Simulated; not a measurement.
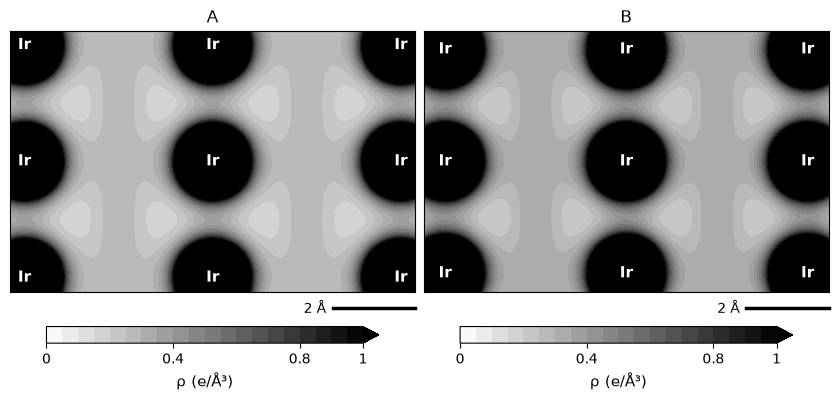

Ir. The valence electron density of two cells that differ in size, on the (100) plane of each (indices in the axes of the calculation cell), at one length scale and on one colour scale; one has 15.1 and the other 16.9 Å³ an atom.

These are results of DFT, revPBE, plane waves (420 eV) with PAW, scalar-relativistic, not measurements.

The density is the valence pseudo-density of a PAW calculation; it isn't the true density close to the nuclei.

The larger cell:

```cif
data_structure
_symmetry_space_group_name_H-M 'P 1'
_symmetry_Int_Tables_number 1
_cell_length_a 4.5610
_cell_length_b 4.5610
_cell_length_c 2.8178
_cell_angle_alpha 90.000
_cell_angle_beta 90.000
_cell_angle_gamma 120.000
_cell_volume 50.76
loop_
_atom_site_label
_atom_site_type_symbol
_atom_site_fract_x
_atom_site_fract_y
_atom_site_fract_z
_atom_site_occupancy
Ir1 Ir 0.00000 0.00000 0.00000 1
Ir2 Ir 0.33333 0.66667 0.50000 1
Ir3 Ir 0.66667 0.33333 0.50000 1
```

The smaller cell: a = 4.392 Å, b = 4.392 Å, c = 2.713 Å, α = 90.00°, β = 90.00°, γ = 120.00°.

Which panel shows the smaller cell, and what does the compression change?

Answer. Panel B is the smaller cell, by 11 % in volume. From the larger cell to the smaller, one Ir–Ir contact goes from 2.82 to 2.71 Å, and the density at its midpoint from 0.36 to 0.43 e/Å³; the pressure goes from −26 to 0.0 GPa.

Of two timed runs behind this (revPBE equation of state; inputs of 3 atoms), the shorter needed 6.9 s of wall time and the longer 8.3 s, on 2 threads (processor not recorded). The program was a development build.
